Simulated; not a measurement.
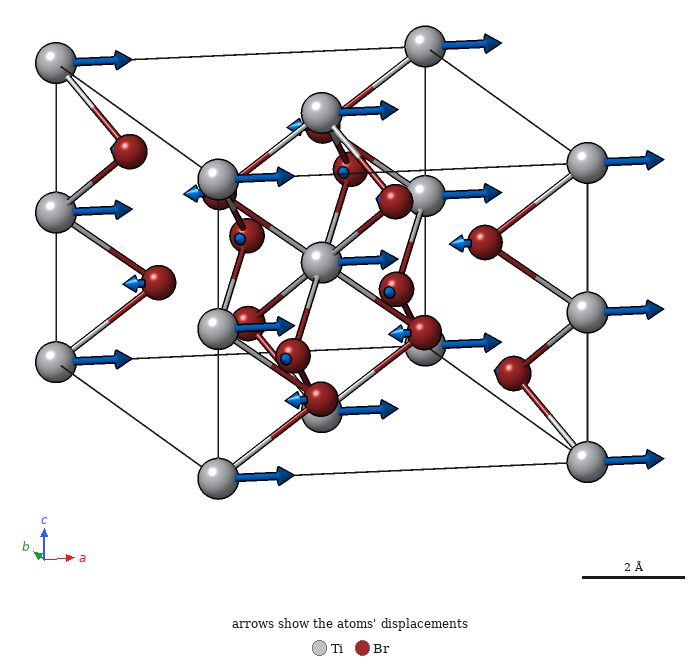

One vibrational mode of solid TiBr$_{3}$ (a generated structure) at the zone centre. The blue arrows give the relative displacements of the atoms. Style: ball-and-stick. Shown: the conventional cell (2 times the calculation's cell), slightly off an axis. Lengths and directions refer to the drawn axes.

All numbers below come from DFT PBE, scalar-relativistic, plane waves, PAW.

Input file:
```yaml
crystal:
  lattice:
    - [3.7621614096, -6.5181057217, 0.018766604]
    - [3.7621614096, 6.5181057217, 0.018766604]
    - [-0.0372676585, 0.0, 6.0094351543]
  atoms:
    - { symbol: Ti, position: [0.0, 0.0, 0.5], spin: -0.33 }
    - { symbol: Ti, position: [0.0, 0.0, 0.0], spin: 0.33 }
    - { symbol: Br, position: [0.2776101112, 1.0000284502, 0.7502202959] }
    - { symbol: Br, position: [0.2776630206, 0.2776630206, 0.2504397598] }
    - { symbol: Br, position: [0.7223369794, 0.7223369794, 0.7495602402] }
    - { symbol: Br, position: [-2.84502e-05, 0.7223898888, 0.2497797041] }
    - { symbol: Br, position: [1.0000284502, 0.2776101112, 0.7502202959] }
    - { symbol: Br, position: [0.7223898888, -2.84502e-05, 0.2497797041] }
basis:
  ecutwfc: 420
kpoints:
  mp_grid: { grid: [6, 6, 6] }
hamiltonian:
  xc: pbe
scf:
  occupations: { method: gaussian, width: 0.2 }
output:
  eigenvalues: true
  populations: true
magnetization:
  spin_polarized: true
phonons:
  method: dfpt
  eigenvectors: true
```

Launched with:
```bash
dft run input.yaml --threads 4 --pin off --max-ram 8192MiB --backend cpu --events-out ev --progress --plain --runs-dir out
```

The frequencies depend somewhat on the k-mesh and the smearing.

Question: Give the character and frequency of this mode.

Answer: This is a doubly degenerate mode (one member of the set is drawn) at 8.59 THz, the highest optical level. It stretches the shortest Br–Ti bonds (2.57 Å); the kinetic energy is shared as Ti 74 %, Br 26 %.

Time and hardware: the PBE phonon run behind this took 7.4 min of wall time on 4 threads of AMD EPYC 9R45 (Zen 5), with a peak memory of 5.7 GiB. The host was shared, and the program was a development build.
